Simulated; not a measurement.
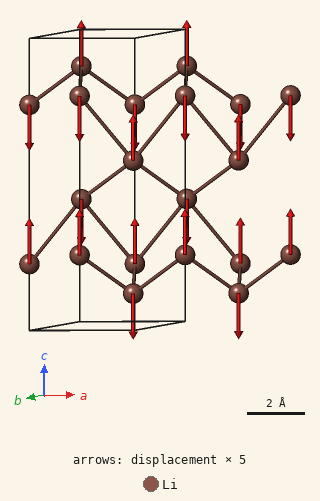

This is a relaxation of crystalline Li (built on the grey arsenic (A7)_166 type) (coarse preliminary run). The starting structure is drawn; red arrows show the displacements (the part carried along by the change of the cell is left out), 5 times their true length.

A ball-and-stick model of the conventional cell (3 times the calculation's cell), repeated 2 × 1 × 1 with one cell outlined, seen from a free direction. Lengths and directions refer to the drawn axes.

Case: grey arsenic (A7) type (R-3m, No. 166).

All numbers below come from DFT PBE, scalar-relativistic, plane waves, PAW. Set-up: plane-wave cutoff 420 eV; k-point mesh 6 × 6 × 6; occupations gaussian; smearing width 0.1 eV; no spin polarisation; cell and atoms relaxed; force threshold 0.04 eV/Å; at most 70 steps.

Describe the change and its energy.

The largest moves relative to the cell, 0.33 Å, are those of Li atoms. The volume changes by −5.9 %, with a = b 3.757 → 3.072 Å (−18.2 %), c 10.450 → 14.705 Å (+40.7 %). Among the contacts that change: Li–Li 3.757 → 3.072 Å, Li–Li 2.515 → 3.026 Å, Li–Li 3.097 → 3.024 Å. Among the angles between lasting bonds that change: Li–Li–Li 96.7° → 61.0°, Li–Li–Li 93.4° → 119.0°, Li–Li–Li 164.8° → 180.0°. The space group, which depends on the tolerance, stays R-3m (No. 166). The energy falls by 0.410 eV per cell of the calculation in 11 accepted moves (14 points after the start). Largest force component: 0.79 eV/Å at the start, 0.0022 eV/Å at the end. The pressure goes from 0.10 to 0.22 GPa. The line search rejected the trial step at point 12 of the run, counted from 0. The SCF was repeated twice at an unchanged geometry on a basis and grid sized afresh for the cell, which shifted the energy by 12.1 meV per cell of the calculation at most.

Timing: the PBE cell relaxation behind this (2 atoms in its input) took 9.1 s of wall time on one thread (processor not recorded). The program was a development build.
